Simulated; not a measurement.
The input:

```
crystal:
  lattice:
    - [0.0, 4.4181603176, 4.4181603176]
    - [4.4181603176, 0.0, 4.4181603176]
    - [4.4181603176, 4.4181603176, 0.0]
  atoms:
    - { symbol: Rb, position: [0.25, 0.25, 0.25] }
    - { symbol: Rb, position: [0.75, 0.75, 0.75] }
    - { symbol: Rb, position: [0.5, 0.5, 0.5] }
    - { symbol: Sb, position: [0.0, 0.0, 0.0] }
kpoints:
  mp_grid: { grid: [6, 6, 6] }
  band_path:
    path:
      - [[0.0, 0.0, 0.0], [0.5, 6.721595638967e-35, 0.5], [0.625, 0.25, 0.625]]
      - [[0.375, 0.375, 0.75], [0.0, 0.0, 0.0], [0.5, 0.5, 0.5], [0.5, 0.25, 0.75], [0.5, 6.721595638967e-35, 0.5]]
    npoints: 10
hamiltonian:
  xc: pbe
scf:
  occupations: { method: fermi_dirac, width: 0.02 }
  n_extra_bands: 5
output:
  forces: true
  stress: true
  eigenvalues: true
```

Launched with:
```bash
dft run input.yaml --threads 2 --pin off --max-ram 2211MiB --backend cpu --events-out ev --progress --plain --runs-dir out
```

What will the band structure and density of states look like? The path is Γ–X–U|K–Γ–L–W–X.

A semiconductor. The gap along this path is 0.53 eV and indirect, from the valence-band top at X to the conduction-band bottom at Γ; the smallest direct gap is 0.70 eV, at Γ. Two bands meet at the valence-band top at X: it is doubly degenerate (spin aside). The top valence band spans 0.2 eV and the lowest conduction band 2.1 eV; the flat valence band points to heavy, poorly mobile holes. The direct gaps are 1.52 eV at X, 0.70 eV at Γ and 2.75 eV at L.

Spin-orbit coupling is left out, which matters for Sb.

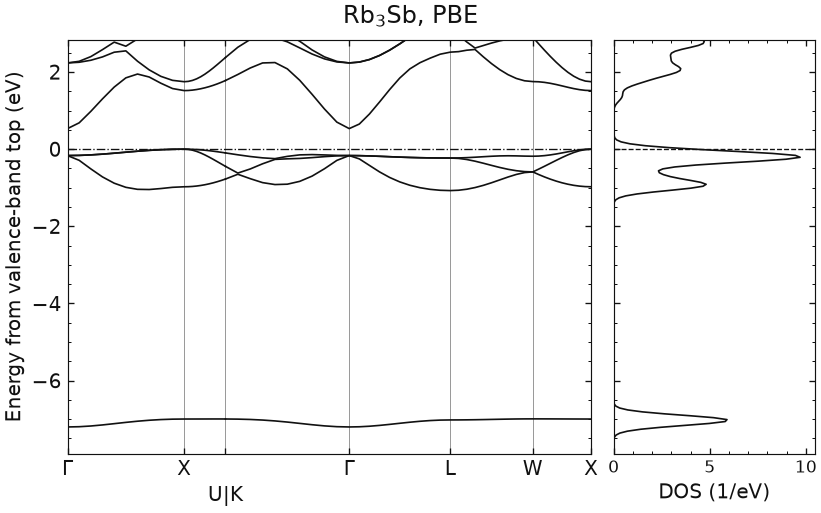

Band structure and density of states. Energies are counted from the top of the valence band. The curve is built from the levels of the k mesh with Gaussians 0.3 eV wide, which also blur the band edges.

Cost: the PBE band structure behind this (4 atoms in its input) took 4.9 s of wall time on 2 threads of Arm Neoverse V1, with a peak memory of 0.44 GiB. The host was shared, and the program was a development build.
